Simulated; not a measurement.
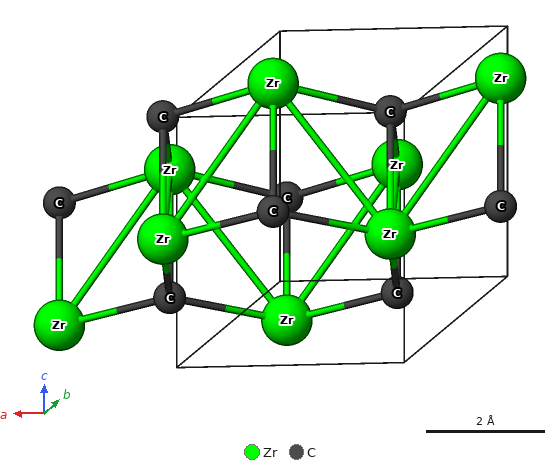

This is solid ZrC (built on the wurtzite type). Style: ball-and-stick. Shown: the cell of the calculation, repeated 2 × 2 × 1 with one cell outlined, from a free direction.

All numbers below come from DFT PBE, scalar-relativistic, plane waves, PAW. Settings: plane-wave cutoff 420 eV; k-point mesh 12 × 12 × 6; occupations gaussian; smearing width 0.05 eV; no spin polarisation.

The variant: The volume is changed by −5.5 %. The cell's shape and the atoms are relaxed at that volume.

Input
```yaml
crystal:
  lattice:
    - [3.8086844978, 0.0, 0.0]
    - [-1.9043422489, 3.2984175301, 0.0]
    - [0.0, 0.0, 4.6434861119]
  atoms:
    - { symbol: Zr, position: [0.6666666667, 0.3333333333, 0.0677788007] }
    - { symbol: Zr, position: [0.3333333333, 0.6666666667, 0.5677788007] }
    - { symbol: C, position: [0.6666666667, 0.3333333333, 0.5574211993] }
    - { symbol: C, position: [0.3333333333, 0.6666666667, 0.0574211993] }
basis:
  ecutwfc: 420
  ecutrho_ratio: 4
kpoints:
  mp_grid: { grid: [12, 12, 6] }
hamiltonian:
  xc: pbe
scf:
  occupations: { method: gaussian, width: 0.05 }
output:
  forces: true
  stress: true
  eigenvalues: true
relax:
  f_tol: 0.01
  max_steps: 40
  cell: { stress_tol: 0.1, fix: [volume] }
```

Command:
```bash
dft run input.yaml --threads 2 --pin off --max-ram 2662MiB --backend cpu --events-out ev --progress --plain --runs-dir out
```

**What is the effect?**

Energy change: +27.4 meV per atom. The pressure goes from 0.0 to 10.9 GPa. The volume changes by −5.5 %, with a = b 3.887 → 3.807 Å (−2.1 %), c 4.718 → 4.648 Å (−1.5 %). The atoms keep their places relative to the cell (all moves are under 0.005 Å). Some distances before and after: Zr–Zr 3.256 → 3.199 Å, C–Zr 2.245 → 2.198 Å, C–Zr 2.412 → 2.370 Å, C–Zr 2.307 → 2.278 Å. The space group stays P6_3mc (No. 186).

The changed structure in the same view:

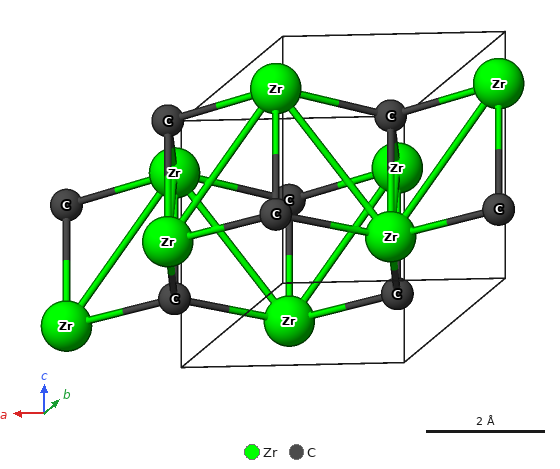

Wall-clock times with 4 atoms in the input: PBE fixed-volume relaxation, 16 s; PBE cell relaxation, 87 s. They ran on 2 threads of Arm Neoverse V2. The times give a sense of scale, and aren't a controlled comparison. The hosts were shared, so the times are rough. The program was a development build.
